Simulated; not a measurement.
# TiO2: a changed input and its effect

System: TiO2 (Fm-3m, 3 atoms in the cell).
Method of the first run: DFT, PBE, plane waves, PAW, no spin polarisation.

The structure was built on a prototype by a generator. The geometry comes from this level: r2SCAN (a point of a series of strains). Text and figures count atoms from 1; the logs count them from 0 in places.

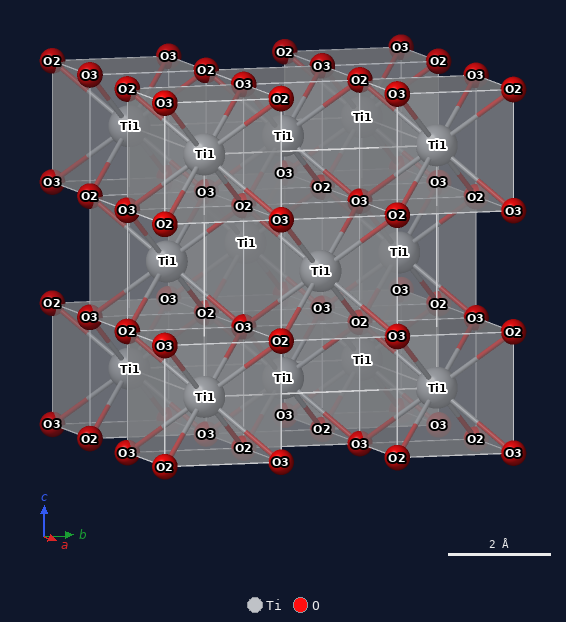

Fig. 1: The structure as given in the input (polyhedral view of the cell 4 times as large as that of the calculation, set on its symmetry axes, seen slightly off an axis; polyhedra are completed across the faces of the cell; atoms are numbered from 1 in the order of the input).

The input, the first run:
```yaml
crystal:
  lattice:
    - [0.0, 2.3968272525, 2.3968272525]
    - [2.3968272525, 0.0, 2.3968272525]
    - [2.3968272525, 2.3968272525, 0.0]
  atoms:
    - { symbol: Ti, position: [0.0, 0.0, 0.0] }
    - { symbol: O, position: [0.25, 0.25, 0.25] }
    - { symbol: O, position: [0.75, 0.75, 0.75] }
kpoints:
  mp_grid: { grid: [10, 10, 10] }
  band_path:
    path:
      - [0.0, 0.0, 0.0]
      - [0.5, 0.0, 0.5]
      - [0.625, 0.25, 0.625]
      - [0.375, 0.375, 0.75]
      - [0.5, 0.5, 0.5]
      - [0.5, 0.25, 0.75]
      - [0.0, 0.5, 0.5]
    npoints: 1
hamiltonian:
  xc: pbe
scf:
  occupations: { method: fermi_dirac, width: 0.02 }
  n_extra_bands: 4
output:
  forces: true
  stress: true
  eigenvalues: true
```

Launched with:
```bash
dft run input.yaml --threads 2 --pin off --max-ram 2211MiB --backend cpu --events-out ev --progress --plain --runs-dir out
```

Hardware: 2 threads of an x86-64 CPU, shared host.

Output, shortened to warnings, some set-up lines, iterations and results (the first run):
```
Basis set: ecut = 420 eV, 537 PW (Γ), exchange–correlation on 48×48×48 points (8 copies of the dense FFT grid, shifted against one another)
Symmetry: 48 space group operations
k-points: 47 of 1000
Initial density: superposition of atomic densities (neutral atoms: chi_scale 0, normalization atom), corrected by the library's trained network
[...]
SCF iter   1: F=—  HF=-3637.821024 eV  |F-HF|=—  |Δ(HF+E_count)|=         —  Δρ=3.48e-3  dr2=1.40e-3  ethr=1.77e-3  ⟨swp⟩=5.5  Hψ=3327  notcnv=0
SCF iter   2: F=—  HF=-3637.822333 eV  |F-HF|=—  |Δ(HF+E_count)|=   1.31e-3  Δρ=3.33e-3  dr2=2.46e-3  ethr=5.83e-6  ⟨swp⟩=2.1  Hψ=1656  notcnv=0
SCF iter   3: F=—  HF=-3637.822192 eV  |F-HF|=—  |Δ(HF+E_count)|=   1.40e-4  Δρ=1.73e-3  dr2=5.91e-4  ethr=5.83e-6  ⟨swp⟩=2.1  Hψ=1292  notcnv=0
SCF iter   4: F=—  HF=-3637.822323 eV  |F-HF|=—  |Δ(HF+E_count)|=   1.31e-4  Δρ=5.78e-4  dr2=6.58e-5  ethr=2.46e-6  ⟨swp⟩=2.0  Hψ=1125  notcnv=0
SCF iter   5: F=—  HF=-3637.822360 eV  |F-HF|=—  |Δ(HF+E_count)|=   3.64e-5  Δρ=1.04e-4  dr2=2.33e-6  ethr=2.74e-7  ⟨swp⟩=2.5  Hψ=989  notcnv=0
SCF iter   6: F=-3637.822360 eV  HF=-3637.822360 eV  |F-HF|=1.06e-8  |Δ(HF+E_count)|=   6.15e-7  Δρ=8.73e-6  dr2=5.47e-9  ethr=4.17e-10  ⟨swp⟩=3.1  Hψ=2923  notcnv=0
SCF 1 converged in 6 iterations: F = -3637.822360 eV  dr2 = 5.47e-9
NSCF: frozen V_eff on 7 k-points
SCF converged after 6 iterations
Free energy (F): -3637.822360 eV
Harris-Foulkes:  -3637.822360 eV  (|F-HF|=1.06e-8)
Internal energy: -3637.822360 eV  (E = F + TS)
E sigma→0 (E₀):  -3637.822360 eV
Fermi energy:    12.822283 eV
--- Per-component energies (eV) ---
  E_band       = -138.653800
  E_kinetic    = 624.943215
  E_local      = -1291.227052  (includes V_loc(G=0)·N_el)
  E_nonlocal   = 98.787609
  E_hartree    = 489.812118
  E_xc         = -247.231449
  E_vxc        = -313.275483  (∫ρ·V_xc dr)
  E_paw        = -1360.756349  (= ΣΔE_a)
  E_vpaw       = -237.510788  (= ΣTr[D̂ρ^β])
  E_aug_tail   = 0.005059  (compensation charges beyond the density's cutoff)
  E_ewald      = -1952.155511
  E_smearing   = -0.000000  (= −TS)
  E_closure    = 0.000000  (closes the sum)
  Σ components = -3637.822360   (vs F -3637.822360, Δ=0.00e0)
--- Forces (eV/Å), atoms counted from 1 ---
  atom   1  Ti    -0.00000000     0.00000000     0.00000000
  atom   2  O     -0.00000000     0.00000000    -0.00000000
  atom   3  O     -0.00000000    -0.00000000    -0.00000000
  max |Σ_I F_I| component: 6.01e-17 eV/Å
--- Stress (GPa, compression-positive) ---
        5.899060       0.000000      -0.000000
        0.000000       5.899060       0.000000
        0.000000      -0.000000       5.899060
  P = ⅓ Tr σ = 5.8991 GPa (58.991 kbar)
```

For the second run the input was changed thus:
```diff
-    - [2.3968272525, 0.0, 2.3968272525]
-    - [2.3968272525, 2.3968272525, 0.0]
+    - [2.3369065712, 0.0, 2.3968272525]
+    - [2.3369065712, 2.3968272525, 0.0]
```

How does the second run compare with the first run?

With the same functional and potentials, the second run lies 20.3 meV per atom higher. The gap on the mesh goes from 1.14 to 0.89 eV. The pressure goes from 5.90 to 13.28 GPa. The volume per atom goes from 9.18 to 8.95 Å³. The number of SCF iterations is the same. The irreducible k-points go from 47 to 102. The plane waves at Γ go from 537 to 535.

Output, shortened to warnings, some set-up lines, iterations and results (the second run):
```
Basis set: ecut = 420 eV, 535 PW (Γ), exchange–correlation on 48×48×48 points (8 copies of the dense FFT grid, shifted against one another)
Symmetry: 16 space group operations
k-points: 102 of 1000
Initial density: superposition of atomic densities (neutral atoms: chi_scale 0, normalization atom), corrected by the library's trained network
[...]
SCF iter   1: F=—  HF=-3637.760456 eV  |F-HF|=—  |Δ(HF+E_count)|=         —  Δρ=4.43e-3  dr2=2.94e-3  ethr=1.77e-3  ⟨swp⟩=5.5  Hψ=7266  notcnv=0
SCF iter   2: F=—  HF=-3637.762111 eV  |F-HF|=—  |Δ(HF+E_count)|=   1.66e-3  Δρ=5.04e-3  dr2=5.95e-3  ethr=1.22e-5  ⟨swp⟩=2.2  Hψ=3571  notcnv=0
SCF iter   3: F=—  HF=-3637.761328 eV  |F-HF|=—  |Δ(HF+E_count)|=   7.83e-4  Δρ=1.78e-3  dr2=5.14e-4  ethr=1.22e-5  ⟨swp⟩=2.1  Hψ=2717  notcnv=0
SCF iter   4: F=—  HF=-3637.761518 eV  |F-HF|=—  |Δ(HF+E_count)|=   1.90e-4  Δρ=3.13e-4  dr2=1.60e-5  ethr=2.14e-6  ⟨swp⟩=2.1  Hψ=2541  notcnv=0
SCF iter   5: F=—  HF=-3637.761537 eV  |F-HF|=—  |Δ(HF+E_count)|=   1.86e-5  Δρ=3.88e-5  dr2=2.12e-7  ethr=6.67e-8  ⟨swp⟩=2.4  Hψ=2334  notcnv=0
SCF iter   6: F=-3637.761537 eV  HF=-3637.761537 eV  |F-HF|=1.40e-10  |Δ(HF+E_count)|=   1.94e-7  Δρ=4.67e-6  dr2=3.43e-9  ethr=4.17e-10  ⟨swp⟩=4.7  Hψ=5885  notcnv=0
SCF 1 converged in 6 iterations: F = -3637.761537 eV  dr2 = 3.43e-9
NSCF: frozen V_eff on 7 k-points
SCF converged after 6 iterations
Free energy (F): -3637.761537 eV
Harris-Foulkes:  -3637.761537 eV  (|F-HF|=1.40e-10)
Internal energy: -3637.761537 eV  (E = F + TS)
E sigma→0 (E₀):  -3637.761537 eV
Fermi energy:    13.356485 eV
--- Per-component energies (eV) ---
  E_band       = -128.797240
  E_kinetic    = 627.080203
  E_local      = -1269.399893  (includes V_loc(G=0)·N_el)
  E_nonlocal   = 98.933685
  E_hartree    = 483.242967
  E_xc         = -247.738801
  E_vxc        = -313.973826  (∫ρ·V_xc dr)
  E_paw        = -1361.080230  (= ΣΔE_a)
  E_vpaw       = -237.930549  (= ΣTr[D̂ρ^β])
  E_aug_tail   = 0.005074  (compensation charges beyond the density's cutoff)
  E_ewald      = -1968.804542
  E_smearing   = -0.000000  (= −TS)
  E_closure    = 0.000000  (closes the sum)
  Σ components = -3637.761537   (vs F -3637.761537, Δ=0.00e0)
--- Forces (eV/Å), atoms counted from 1 ---
  atom   1  Ti     0.00000000    -0.00000000     0.00000000
  atom   2  O      0.00000000     0.00000000     0.00000000
  atom   3  O      0.00000000     0.00000000    -0.00000000
  max |Σ_I F_I| component: 1.39e-17 eV/Å
--- Stress (GPa, compression-positive) ---
       22.784617       0.000000       0.000000
        0.000000       8.525250       0.000000
        0.000000       0.000000       8.525250
  P = ⅓ Tr σ = 13.2784 GPa (132.784 kbar)
```

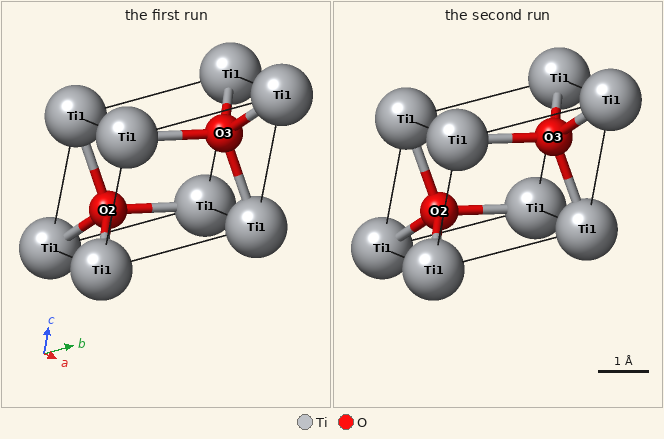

Fig. 2: The two input geometries at one scale (ball-and-stick view of the cell of the calculation, seen slightly off an axis). No atom moves by more than 0.005 Å relative to the cell. Cell: a stays at 3.390 Å, b = c 3.390 → 3.348 Å (−1.2 %), α 60.0° → 60.8°, β 60.0° → 59.6°, γ 60.0° → 59.6°. Volume −2.5 %. Among the contacts that change: Ti1–O2 2.076 → 2.059 Å.

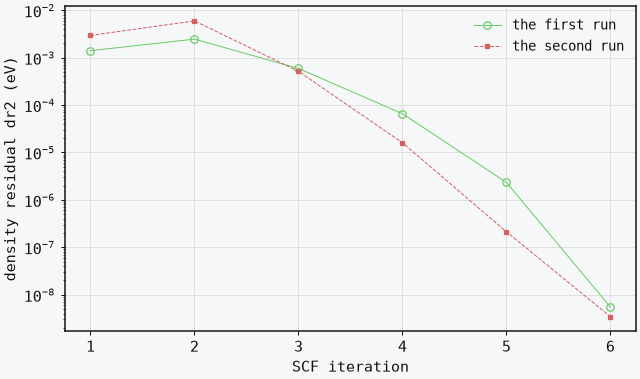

Fig. 3: Convergence of the two runs: density residual dr2 against the SCF iteration. The first run takes 6 iterations in all, and the second run takes 6.

The two runs side by side:

```csv
quantity,the first run,the second run
outcome,converged,converged
free energy per atom (eV),−1212.6075,−1212.5872
gap on the mesh (eV),1.14,0.89
pressure (GPa),5.90,13.28
volume per atom (Å³),9.18,8.95
largest force (eV/Å),0.000,0.000
SCF iterations,6,6
irreducible k-points,47,102
plane waves at Γ,537,535
wall time (shared host),8.3 s,4.8 s
```

For the first run: The cell is under a pressure of 5.9 GPa at this level, so it is not at its volume of zero pressure.
